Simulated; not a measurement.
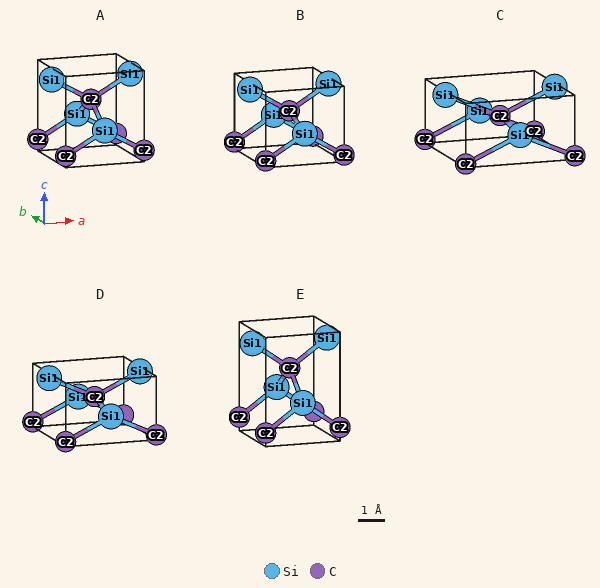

5 geometries from one relaxation of a crystal of SiC (a generated structure, set up in Imm2) (coarse preliminary run), in shuffled order. A ball-and-stick model of the conventional cell (2 times the calculation's cell), seen slightly off an axis. Lengths and directions refer to the drawn axes.

The calculation used DFT PBE, scalar-relativistic, plane waves, PAW. (plane-wave cutoff 420 eV; k-point mesh 8 × 8 × 8; occupations gaussian; smearing width 0.1 eV; no spin polarisation; cell and atoms relaxed; force threshold 0.04 eV/Å; at most 70 steps)

> Order the frames from highest to lowest energy.

C, D, B, A, E. They are steps 0, 4, 8, 13, 22, at +4.545 eV per cell of the calculation, +2.516 eV per cell of the calculation, +1.488 eV per cell of the calculation, +0.620 eV per cell of the calculation relative to the last. After 20 accepted moves (22 points after the start) the energy has fallen by 4.545 eV per cell of the calculation. Largest force component: 0.19 eV/Å at the start, 0.00017 eV/Å at the end. The pressure goes from −30.79 to 0.28 GPa. The SCF was repeated twice at an unchanged geometry on a basis and grid sized afresh for the cell, which shifted the energy by 0.343 eV per cell of the calculation at most. The largest moves relative to the cell, 0.30 Å, are those of Si1 and C2. C2 goes along +c. Largest moves by element: C 0.30 Å, Si 0.30 Å. The volume changes by −25.1 %, with a 4.547 → 3.095 Å (−31.9 %), b 4.784 → 3.096 Å (−35.3 %), c 2.575 → 4.378 Å (+70.0 %). Near-neighbour distances that change, for instance: Si1–Si1 2.575 → 4.378 Å, Si1–Si1 (another image) 4.784 → 3.096 Å, Si1–Si1 (another image) 4.547 → 3.095 Å, Si1–C2 2.769 → 3.630 Å. The space group (tolerance 0.01 Å) goes from Imm2 (No. 44) to F-43m (No. 216).

The PBE cell relaxation behind this (2 atoms in its input) took 62 s of wall time on one thread of Arm Neoverse V2, with a peak memory of 0.32 GiB. Launch command: `dft run input.yaml --threads 1 --pin off --max-ram 2560MiB --backend cpu --events-out ev --progress --plain --runs-dir out`. The host was shared, and the program was a development build.
